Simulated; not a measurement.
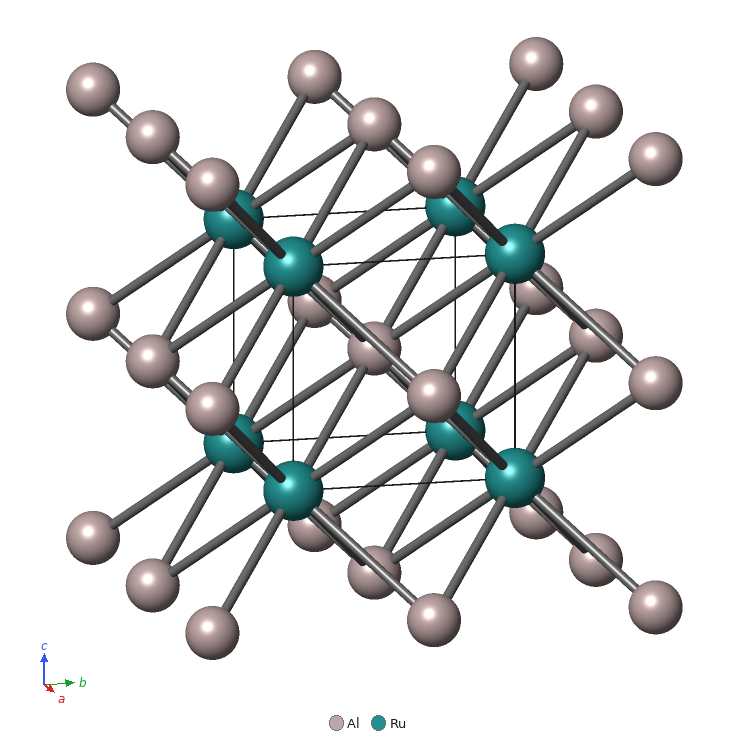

We look at a ball-and-stick model of the crystal slightly off an axis. The lines enclose the conventional unit cell; boundary atoms appear with their images. Periodic images bonded to atoms of the box are shown as well.

AlRu, caesium chloride (CsCl, B2) type, space group Pm-3m (No. 221), a = 3.004 Å, b = 3.004 Å, c = 3.004 Å, α = 90.00°, β = 90.00°, γ = 90.00°. The starting point was a structure type filled with these elements by a generator (whether the compound takes this form wasn't checked). Earlier steps of the study may have refined or changed the cell and positions. The program was used for an electronic-structure calculation on it.

This one geometry was computed with an electronic-structure code (DFT, plane waves, PAW) at three levels of theory: PBE, LDA and r2SCAN.

> Which level gives the highest pressure at this volume, and what does that say about its equilibrium volume?

Highest: PBE (0.0 GPa), which points to the largest equilibrium volume. Lowest, with the smallest volume: LDA (-10.5 GPa). Levels within 0.5 GPa of each other can't be told apart.

> How does the band gap change with the level of theory?

All levels give a metal.

> Collect the results in a table.

| level | cutoff (eV) | k-mesh of the run's cell | gap (eV) | pressure (GPa) |
| --- | --- | --- | --- | --- |
| PBE | 420 | 18×18×18 | metal | 0.0 |
| LDA | 420 | 18×18×18 | metal | -10.5 |
| r2SCAN | 500 | 18×18×18 | metal | -4.6 |

Gaps are taken on the k-mesh, the band path or extra points of each run.

Wall times with 2 atoms in the input: PBE single point, 26 s; LDA single point, 29 s; r2SCAN single point, 37 s. They ran on one thread of Arm Neoverse V1. Launch command: `dft run input.yaml --threads 1 --pin off --max-ram 2048MiB --backend cpu --events-out ev --progress --plain --runs-dir out`. Each time covers all that its run computed. The hosts were shared, and the program was a development build.
